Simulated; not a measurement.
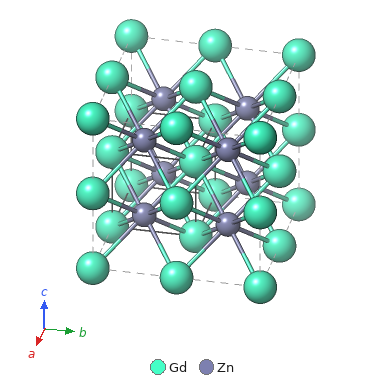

We look at a ball-and-stick model of the crystal from a general direction. A block of 2×2×2 cells is shown, with one conventional unit cell in solid outline.

GdZn, space group Pm-3m (No. 221), a = 3.72 Å, b = 3.72 Å, c = 3.72 Å, α = 90.00°, β = 90.00°, γ = 90.00°.

Method used: unnamed code, DFT PBE, scalar-relativistic, plane waves, PAW. It ran with wavefunction cutoff 420 eV, k-grid 10×10×10, Gaussian smearing of 0.05 eV, collinear spins. The state is ferromagnetic, in a cell of 2 atoms.

### Is the electronic structure metallic or gapped?

No gap: in this calculation bands cross the Fermi level.

### What is the pressure at this volume?

The computed pressure is -4.3 GPa (stretched: it would shrink).

It goes back to a structure type known for this compound. The cell was then strained or its atoms displaced on purpose. It went into a calculation with the program.

At this level of theory the run's own cell isn't at rest (stretched, at -4 GPa), so its distances can differ from those at equilibrium, the more so the softer the solid, and its magnetic state may change on relaxation.

Timing: the PBE single point behind this (2 atoms in its input) took 7 s (wall time) on 2 threads of Arm Neoverse V2, with a peak memory of 0.44 GiB. Launch command: `dft run input.yaml --threads 2 --pin off --max-ram 2662MiB --backend cpu --events-out ev --progress --plain --runs-dir out`. The host was shared, so the time is rough. The program was a development build.
